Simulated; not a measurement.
Run report: PbS, geometry relaxation (part 1 of 2)

- system: PbS (P1, 8 atoms in the cell)
- method: DFT, PBEsol, plane waves, PAW, no spin polarisation

The structure was built on a prototype by a generator.

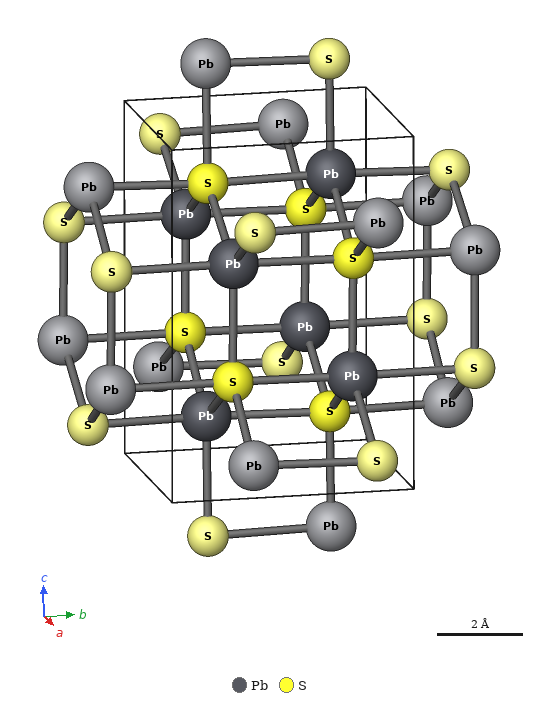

*The input geometry (ball-and-stick view of the cell of the calculation, set on other vectors, seen slightly off an axis; neighbours outside the cell are drawn fainter).*

Near neighbours in the crystal (not all of them lie inside the picture): Pb has 5 S at 2.74 to 2.99 Å; S has 5 Pb at 2.74 to 2.99 Å.

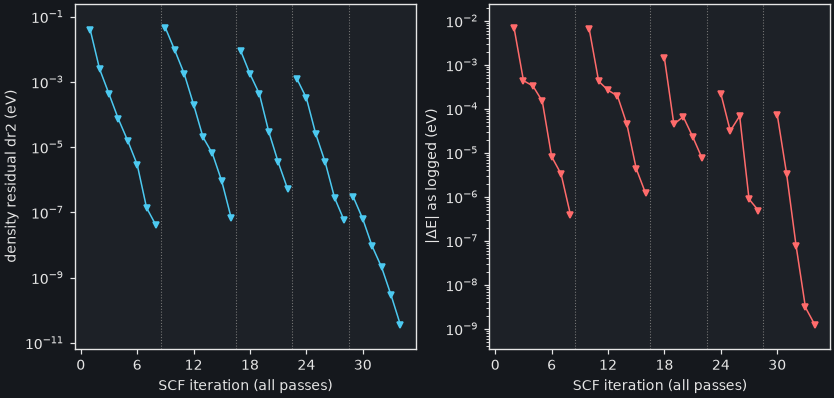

*Convergence of the self-consistent field: density residual dr2 and size of the energy change against the SCF iteration. The dotted lines part the SCF passes of the relaxation: geometry steps, rejected trials and re-solves on a re-selected basis.*

The 5 passes take 6 to 8 iterations each, 34 in all.

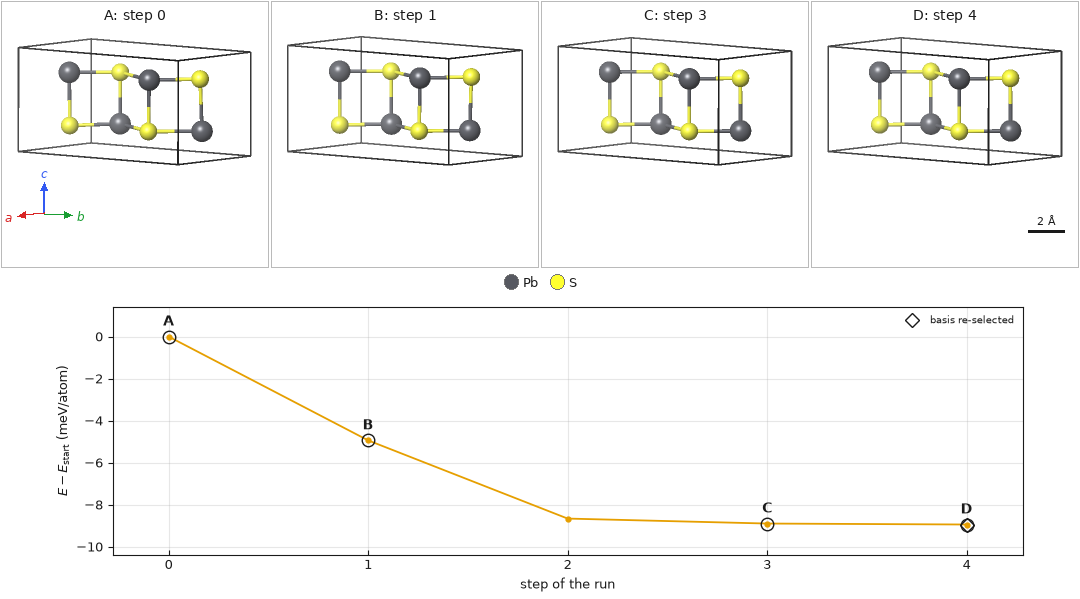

*Frames of the relaxation (ball-and-stick view of the cell of the calculation, seen at an oblique angle) above the curves, on which the letters mark them (the first geometry is step 0 here and step 1 in the log).*

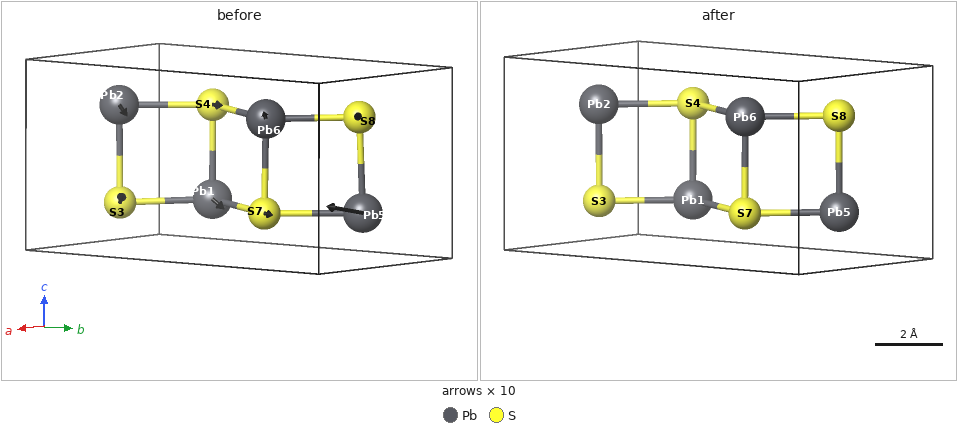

*Before (left) and after (right) the relaxation, at one scale (ball-and-stick view of the cell of the calculation, seen at an oblique angle). The black arrows give the displacements (without the part carried along by the change of the cell), magnified 10 times.*

Over 3 geometry steps the energy falls by 8.9 meV per atom. Largest force component: 0.48 eV/Å at the start, 0.0037 eV/Å at the end. Pressure: 1.08 GPa at the start and −0.01 GPa at the end. The atom that moves furthest relative to the cell is Pb5 (0.13 Å). Largest moves by element: Pb 0.13 Å, S 0.06 Å. The drawn cell changes as follows: a 4.906 → 4.922 Å (+0.3 %), b 9.857 → 9.907 Å (+0.5 %), c 5.862 → 5.931 Å (+1.2 %), α 89.9° → 90.0°; the volume changes by +2.0 %. Among the contacts that change: Pb5–S7 2.990 → 2.861 Å, Pb2–S3 2.876 → 2.963 Å, Pb1–S3 2.801 → 2.864 Å, Pb5–S8 2.904 → 2.966 Å. Among the angles that change: S3–Pb5–S7 125.4° → 119.8°, S8–Pb5–S8 174.4° → 179.7°, Pb5–S8–Pb5 174.4° → 179.7°. The space group (tolerance 0.01 Å) goes from P1 (No. 1) to P2_1/m (No. 11). A last SCF at the same geometry on a re-selected plane-wave basis shifts the energy by next to nothing (0.0 meV per atom). (Atoms are counted from 1 in the order of the input.)

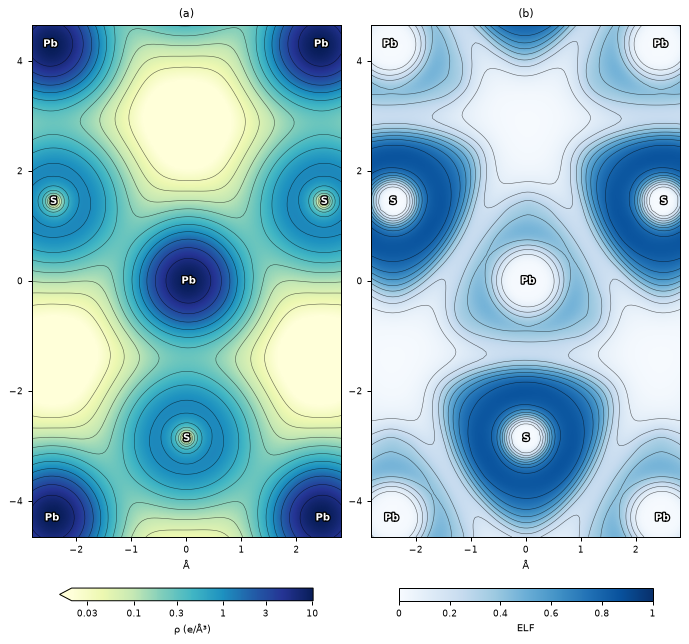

*(a) valence charge density (pseudo); (b) electron localisation function on the (010) plane of the conventional cell.*

Pb–S (2.86 Å): ρ is about 0.27 e/Å³ halfway; the ELF peaks at about 0.85 in the valence shell of S, 0.8 Å from its nucleus, and drops to about 0.25 between the two atoms. Away from the nuclei the density in this plane falls to 0.007 e/Å³ at its lowest. The plotted fields are those of the smooth pseudo-waves, so they aren't physical inside the PAW spheres.

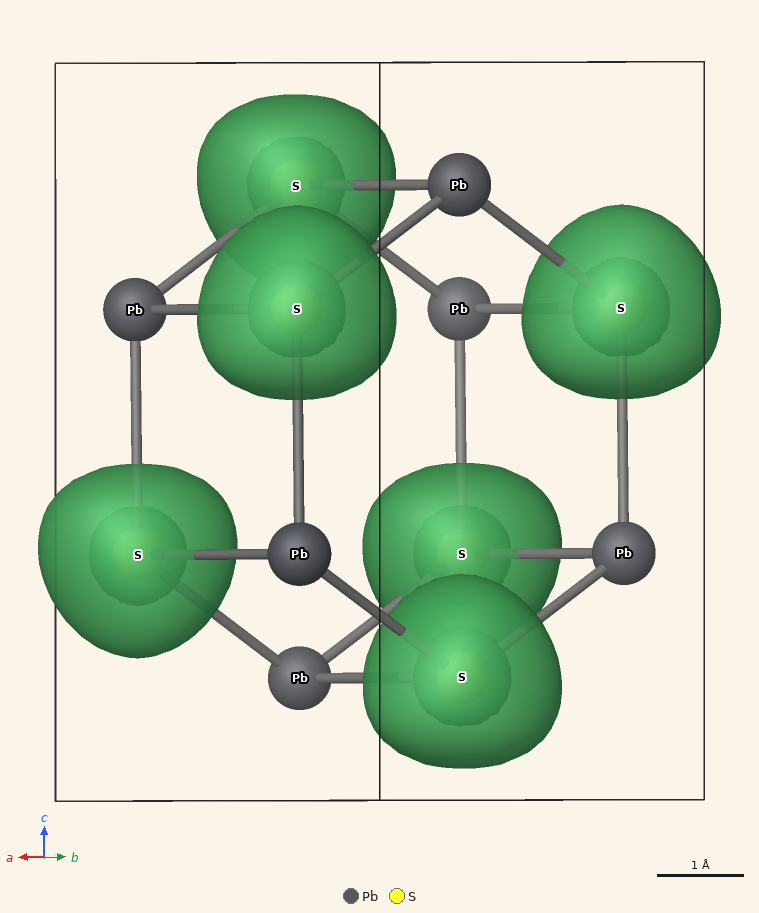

*Isosurface of the ELF at 0.75 (green), seen along [110]. Only the valence region is drawn (cores and ρ < 0.01 e/Å³ removed). Sticks mark near contacts. The outline is the cell set on symmetry axes.*

Profiles from the grid: Pb–S (2.84 Å): the ELF peaks at about 0.85 in the valence shell of S, 0.8 Å from its nucleus, and drops to about 0.25 between the two atoms. Pb–S (2.96 Å): the ELF peaks at about 0.85 in the valence shell of S, 0.9 Å from its nucleus, and drops to about 0.20 between the two atoms.

The input that produced these results follows, with the program's output.

## The input
```yaml
crystal:
  lattice:
    - [4.9060318998, 0.0128923373, -0.003612565]
    - [-4.8837017163, 8.562036776, 0.0095707518]
    - [-0.0043349843, 0.0041278637, 5.8617840984]
  atoms:
    - { symbol: Pb, position: [0.3309367115, 0.3320745817, 0.2538311131] }
    - { symbol: Pb, position: [0.6650494161, 0.1658115851, 0.755161577] }
    - { symbol: S, position: [0.6748587085, 0.1735258115, 0.2455736038] }
    - { symbol: S, position: [0.3361206832, 0.3353424181, 0.7496584694] }
    - { symbol: Pb, position: [0.3133217874, 0.8374058608, 0.2434118798] }
    - { symbol: Pb, position: [0.6708087176, 0.668911855, 0.744847743] }
    - { symbol: S, position: [0.6728433091, 0.6653211541, 0.2493655014] }
    - { symbol: S, position: [0.3442628911, 0.8392450467, 0.7486633444] }
kpoints:
  mp_grid: { grid: [4, 4, 4] }
hamiltonian:
  xc: pbesol
scf:
  occupations: { method: fermi_dirac, width: 0.05 }
relax:
  f_tol: 0.01
  cell: {}
  max_steps: 120
output:
  write_density: true
  write_potential: true
  elf: true
  volumetric_format: npy
```

Run as:
```bash
dft run input.yaml --threads 2 --pin off --max-ram 2211MiB --backend cpu --events-out ev --progress --plain --runs-dir out
```

## What the program printed
```
Engine: dft, x86_64-unknown-linux-gnu
Pseudopotentials: kind: paw
Pseudopotential: Pb, paw, valence charge 14, recommended cutoff 420 eV (normal), Pb.paw
Pseudopotential: S, paw, valence charge 6, recommended cutoff 420 eV (normal), S.paw
Functional definition: PBEsol
  exchange = pbesol_x
  correlation = pbesol_c
Crystal: 8 atoms, lattice volume = 246.597 Å³
Basis set: ecut = 420 eV, 4839 PW (Γ), exchange–correlation on 72×144×80 points (8 copies of the dense FFT grid, shifted against one another)
Bands: 48, of which v1, the nominal top of the filled ones, is band 40 counted from 1 (39 counted from 0)
Symmetry: 1 space group operations
Space group: P1 (ITA 1), of the structure as read, at distance tolerance 6.3e-5 Å
k-points: 36 of 64 (time reversal used)
Non-local potential: Pb, projectors of the file, l = 0: 2, l = 1: 2, l = 2: 2, l = 3: 2
Non-local potential: S, projectors of the file, l = 0: 2, l = 1: 2, l = 2: 2
PAW form: soft (Blöchl's): semilocal exchange-correlation on the pseudo side does not see the compensation charge
PAW frozen core: Pb, regenerated for the run's functional, and the local potential with it (the file was generated under x = pbe(κ = 0.804, μ = 0.2195149727645171), c = pbe(β = 0.06672455060314922))
PAW frozen core: S, regenerated for the run's functional, and the local potential with it (the file was generated under x = pbe(κ = 0.804, μ = 0.2195149727645171), c = pbe(β = 0.06672455060314922))
PAW one-centre angular grid: Pb, 590 points (default); XC on 64 Gauss nodes
PAW one-centre angular grid: S, 110 points (default); XC on 64 Gauss nodes
Initial density: superposition of atomic densities (neutral atoms: chi_scale 0, normalization atom), corrected by the library's trained network
Initial wavefunctions: pseudopotential atomic-orbital guess
Functional: x = pbesol(κ = 0.804, μ = 0.12345679012345678), c = pbesol(β = 0.046)
SCF iter   1: F=—  HF=-50562.656593 eV  |F-HF|=—  |Δ(HF+E_count)|=         —  Δρ=3.24e-3  dr2=3.96e-2  ethr=1.77e-3  ⟨swp⟩=7.7  Hψ=7603  notcnv=0
preconditioner: auto → Resta (q_TF=auto, 2.262 Å⁻¹)  ε∞=3.3  [insulator: Δε(μ)=1.298 eV  Ē_g=13.808 eV  σ=0.050 eV  W_gap=1.00  n_scr=48 (ndim 8)  ℏωp=21.1 eV  f_vac=0.114  D(μ)=0.00/eV (n_scr^D=0)  ε∞_Penn≈3.3]
SCF iter   2: F=—  HF=-50562.649670 eV  |F-HF|=—  |Δ(HF+E_count)|=   6.92e-3  Δρ=1.05e-3  dr2=2.47e-3  ethr=4.95e-5  ⟨swp⟩=2.0  Hψ=2590  notcnv=0  defer=12
SCF iter   3: F=—  HF=-50562.650106 eV  |F-HF|=—  |Δ(HF+E_count)|=   4.37e-4  Δρ=3.78e-4  dr2=4.28e-4  ethr=3.08e-6  ⟨swp⟩=2.9  Hψ=3264  notcnv=0  defer=12
SCF iter   4: F=—  HF=-50562.650438 eV  |F-HF|=—  |Δ(HF+E_count)|=   3.32e-4  Δρ=1.08e-4  dr2=7.23e-5  ethr=5.35e-7  ⟨swp⟩=2.0  Hψ=2162  notcnv=0  defer=12
SCF iter   5: F=—  HF=-50562.650588 eV  |F-HF|=—  |Δ(HF+E_count)|=   1.50e-4  Δρ=4.58e-5  dr2=1.55e-5  ethr=9.04e-8  ⟨swp⟩=2.0  Hψ=2285  notcnv=0  defer=12
SCF iter   6: F=—  HF=-50562.650596 eV  |F-HF|=—  |Δ(HF+E_count)|=   8.16e-6  Δρ=2.14e-5  dr2=2.91e-6  ethr=1.94e-8  ⟨swp⟩=2.4  Hψ=2485  notcnv=0  defer=12
SCF iter   7: F=—  HF=-50562.650600 eV  |F-HF|=—  |Δ(HF+E_count)|=   3.31e-6  Δρ=5.76e-6  dr2=1.37e-7  ethr=3.64e-9  ⟨swp⟩=2.2  Hψ=2481  notcnv=0  defer=12
SCF iter   8: F=-50562.650600 eV  HF=-50562.650600 eV  |F-HF|=1.92e-8  |Δ(HF+E_count)|=   3.89e-7  Δρ=2.48e-6  dr2=4.01e-8  ethr=1.25e-10  ⟨swp⟩=9.5  Hψ=11669  notcnv=0
SCF 1 converged in 8 iterations: F = -50562.650600 eV  dr2 = 4.01e-8
  greatest PAW one-centre occupation: 0.982 electrons in one spin orbital (limit 2), on the Pb atom at site 5 (counted from 0), in its partial waves of l = 2
relax step   1: F+E_penalty+E_count = -50562.65060017 eV  Δ(F+E_penalty+E_count) = +0.000e0 eV  max|allowed force component| = 4.760e-1 eV/Å  Δτ_max = 0.0000 Å  P = +1.082 GPa  Ω = 246.597 Å³  (8 SCF iters, dr2 threshold 1.00e-7 eV, accepted)
Crystal: 8 atoms, lattice volume = 255.849 Å³
Basis set: ecut = 420 eV, 5005 PW (Γ), exchange–correlation on 72×144×80 points (8 copies of the dense FFT grid, shifted against one another)
Initial density: handed on by an earlier stage of this run
Initial wavefunctions: those handed on with the density
iter 1 solved again at ethr=5.70e-5 eV; its pass at ethr=3.10e-3 eV (dr2=4.56e-2 eV) is discarded
SCF iter   1: F=—  HF=-50562.695588 eV  |F-HF|=—  |Δ(HF+E_count)|=         —  Δρ=3.30e-3  dr2=4.52e-2  ethr=5.70e-5  ⟨swp⟩=2.0  Hψ=10383  notcnv=0
preconditioner: auto → Resta (q_TF=auto, 2.248 Å⁻¹)  ε∞=3.3  [insulator: Δε(μ)=1.401 eV  Ē_g=13.729 eV  σ=0.050 eV  W_gap=1.00  n_scr=52 (ndim 8)  ℏωp=20.8 eV  f_vac=0.129  D(μ)=0.00/eV (n_scr^D=0)  ε∞_Penn≈3.3]
SCF iter   2: F=—  HF=-50562.689180 eV  |F-HF|=—  |Δ(HF+E_count)|=   6.41e-3  Δρ=1.77e-3  dr2=9.30e-3  ethr=5.65e-5  ⟨swp⟩=2.0  Hψ=2001  notcnv=0
SCF iter   3: F=—  HF=-50562.689605 eV  |F-HF|=—  |Δ(HF+E_count)|=   4.24e-4  Δρ=5.42e-4  dr2=1.78e-3  ethr=1.16e-5  ⟨swp⟩=2.1  Hψ=2246  notcnv=0
SCF iter   4: F=—  HF=-50562.689870 eV  |F-HF|=—  |Δ(HF+E_count)|=   2.65e-4  Δρ=1.91e-4  dr2=2.02e-4  ethr=2.22e-6  ⟨swp⟩=2.0  Hψ=2156  notcnv=0
SCF iter   5: F=—  HF=-50562.690067 eV  |F-HF|=—  |Δ(HF+E_count)|=   1.97e-4  Δρ=6.45e-5  dr2=2.02e-5  ethr=2.52e-7  ⟨swp⟩=2.0  Hψ=2331  notcnv=0
SCF iter   6: F=—  HF=-50562.690112 eV  |F-HF|=—  |Δ(HF+E_count)|=   4.48e-5  Δρ=2.91e-5  dr2=6.37e-6  ethr=2.52e-8  ⟨swp⟩=2.0  Hψ=2422  notcnv=0
SCF iter   7: F=—  HF=-50562.690116 eV  |F-HF|=—  |Δ(HF+E_count)|=   4.33e-6  Δρ=1.18e-5  dr2=8.95e-7  ethr=7.97e-9  ⟨swp⟩=2.0  Hψ=2266  notcnv=0
SCF iter   8: F=-50562.690118 eV  HF=-50562.690118 eV  |F-HF|=1.98e-7  |Δ(HF+E_count)|=   1.19e-6  Δρ=3.65e-6  dr2=6.75e-8  ethr=1.00e-9  ⟨swp⟩=10.0  Hψ=12137  notcnv=0
SCF 2 converged in 8 iterations: F = -50562.690118 eV  dr2 = 6.75e-8
  greatest PAW one-centre occupation: 0.981 electrons in one spin orbital (limit 2), on the Pb atom at site 0 (counted from 0), in its partial waves of l = 2
relax step   2: F+E_penalty+E_count = -50562.69011775 eV  Δ(F+E_penalty+E_count) = -3.952e-2 eV  max|allowed force component| = 1.958e-1 eV/Å  Δτ_max = 0.1973 Å  P = -0.777 GPa  Ω = 255.849 Å³  energy of the carried Pulay correction = -6.754e-4 eV  (8 SCF iters, dr2 threshold 8.00e-7 eV, accepted)
Crystal: 8 atoms, lattice volume = 252.094 Å³
Basis set: ecut = 420 eV, 4929 PW (Γ), exchange–correlation on 72×144×80 points (8 copies of the dense FFT grid, shifted against one another)
iter 1 solved again at ethr=1.14e-5 eV; its pass at ethr=3.10e-3 eV (dr2=9.09e-3 eV) is discarded
SCF iter   1: F=—  HF=-50562.721229 eV  |F-HF|=—  |Δ(HF+E_count)|=         —  Δρ=1.42e-3  dr2=9.11e-3  ethr=1.14e-5  ⟨swp⟩=2.1  Hψ=9833  notcnv=0
preconditioner: auto → Resta (q_TF=auto, 2.253 Å⁻¹)  ε∞=3.3  [insulator: Δε(μ)=1.398 eV  Ē_g=13.780 eV  σ=0.050 eV  W_gap=1.00  n_scr=52 (ndim 8)  ℏωp=20.9 eV  f_vac=0.121  D(μ)=0.00/eV (n_scr^D=0)  ε∞_Penn≈3.3]
SCF iter   2: F=—  HF=-50562.719827 eV  |F-HF|=—  |Δ(HF+E_count)|=   1.40e-3  Δρ=8.04e-4  dr2=1.74e-3  ethr=1.14e-5  ⟨swp⟩=2.1  Hψ=2135  notcnv=0
SCF iter   3: F=—  HF=-50562.719782 eV  |F-HF|=—  |Δ(HF+E_count)|=   4.49e-5  Δρ=2.60e-4  dr2=4.27e-4  ethr=2.18e-6  ⟨swp⟩=2.0  Hψ=2113  notcnv=0
SCF iter   4: F=—  HF=-50562.719848 eV  |F-HF|=—  |Δ(HF+E_count)|=   6.61e-5  Δρ=7.65e-5  dr2=2.95e-5  ethr=5.33e-7  ⟨swp⟩=2.0  Hψ=2126  notcnv=0
SCF iter   5: F=—  HF=-50562.719871 eV  |F-HF|=—  |Δ(HF+E_count)|=   2.33e-5  Δρ=2.91e-5  dr2=3.47e-6  ethr=3.69e-8  ⟨swp⟩=2.0  Hψ=2330  notcnv=0
SCF iter   6: F=-50562.719879 eV  HF=-50562.719879 eV  |F-HF|=5.60e-7  |Δ(HF+E_count)|=   7.56e-6  Δρ=8.51e-6  dr2=5.23e-7  ethr=1.00e-9  ⟨swp⟩=10.4  Hψ=13360  notcnv=0
SCF 3 converged in 6 iterations: F = -50562.719879 eV  dr2 = 5.23e-7
  greatest PAW one-centre occupation: 0.981 electrons in one spin orbital (limit 2), on the Pb atom at site 4 (counted from 0), in its partial waves of l = 2
relax step   3: F+E_penalty+E_count = -50562.71987944 eV  Δ(F+E_penalty+E_count) = -2.976e-2 eV  max|allowed force component| = 3.966e-2 eV/Å  Δτ_max = 0.0733 Å  P = -0.112 GPa  Ω = 252.094 Å³  energy of the carried Pulay correction = -4.043e-4 eV  (6 SCF iters, dr2 threshold 8.00e-7 eV, accepted)
Crystal: 8 atoms, lattice volume = 251.468 Å³
Basis set: ecut = 420 eV, 4911 PW (Γ), exchange–correlation on 72×144×80 points (8 copies of the dense FFT grid, shifted against one another)
iter 1 solved again at ethr=1.45e-6 eV; its pass at ethr=3.10e-3 eV (dr2=1.16e-3 eV) is discarded
```

The PBEsol relaxation behind this (8 atoms in its input) needed 1.7 min (wall time) on 2 threads of Intel Xeon at 2.7 GHz, with a peak memory of 0.7 GiB. The host was shared, and the program was a development build.
